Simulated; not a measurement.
Mo2N

Input file:

```
crystal:
  lattice:
    - [4.0448225747, 0.0, 0.0]
    - [-2.0224112874, 3.5029191035, 0.0]
    - [0.0, 0.0, 5.6014242467]
  atoms:
    - { symbol: Mo, position: [0.3333333333, 0.6666666667, 0.157200681] }
    - { symbol: Mo, position: [0.6666666667, 0.3333333333, 0.3360412088] }
    - { symbol: Mo, position: [0.6666666667, 0.3333333333, 0.842799319] }
    - { symbol: Mo, position: [0.3333333333, 0.6666666667, 0.6639587912] }
    - { symbol: "N", position: [0.0, 0.0, 0.3718902551] }
    - { symbol: "N", position: [0.0, 0.0, 0.6281097449] }
basis:
  ecutwfc: 420
kpoints:
  mp_grid: { grid: [12, 12, 8] }
hamiltonian:
  xc: pbe
scf:
  occupations: { method: gaussian, width: 0.1 }
output:
  forces: true
  stress: true
  eigenvalues: true
  write_density: true
  write_potential: true
  elf: true
  volumetric_format: npy
relax:
  adjacent_minimum: "off"
  f_tol: 0.01
  max_steps: 80
  cell: { stress_tol: 0.05 }
```

Launched as:

```sh
dft run input.yaml --threads 1 --pin off --max-ram 2560MiB --backend cpu --events-out ev --progress --plain --runs-dir out
```

Below, planes, directions and counts refer to the conventional cell (a = 4.06 Å, b = 4.06 Å, c = 5.56 Å, α = 90.00°, β = 90.00°, γ = 120.00°).

The fields are those of the run's last geometry, not of the input's.

Space group P-3m1; a structure generated by program, which may or may not match a known phase; computed without spin polarisation.

The calculation used an electronic-structure code, DFT PBE, scalar-relativistic, plane waves, PAW.

### What can the converged valence pseudo-density and electron localisation function tell about the bonding?

N–N (1.44 Å): the density is about 2 e/Å³ at the midpoint; the ELF peaks at about 0.85 between the atoms.
Mo–N (2.35 Å): the density is about 0.43 e/Å³ at the midpoint; the ELF peaks at about 0.85 in the valence shell of N, 0.6 Å from its nucleus, and is about 0.15 at the midpoint.
Mo–Mo (2.54 Å): ρ at the midpoint is about 0.57 e/Å³; the ELF is about 0.40 at the midpoint.
Mo–N (2.62 Å): the density is about 0.25 e/Å³ at the midpoint; the ELF is about 0.10 at the midpoint; no shared electron pair shows on this line.

### Does the calculation give a band gap?

It has no gap at the Fermi level in this calculation; for some compounds with open d or f shells that is a failure of the functional, or of the magnetic order tried, and not a property.

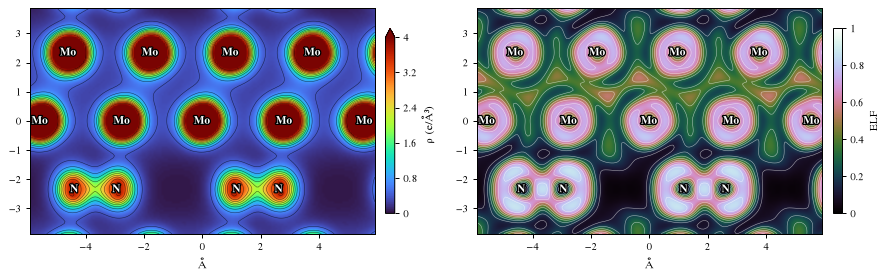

Computed valence pseudo-density and electron localisation function on the (110) plane of the conventional cell, in this order. 

In a PAW calculation such maps are meaningful between the atoms, not at the nuclei.

Run time: the PBE cell relaxation behind this (6 atoms in its input) took 2.8 min of wall time on one thread of Intel Xeon Platinum 8488C (Sapphire Rapids), with a peak memory of 0.63 GiB. The host was shared, and the program was a development build.
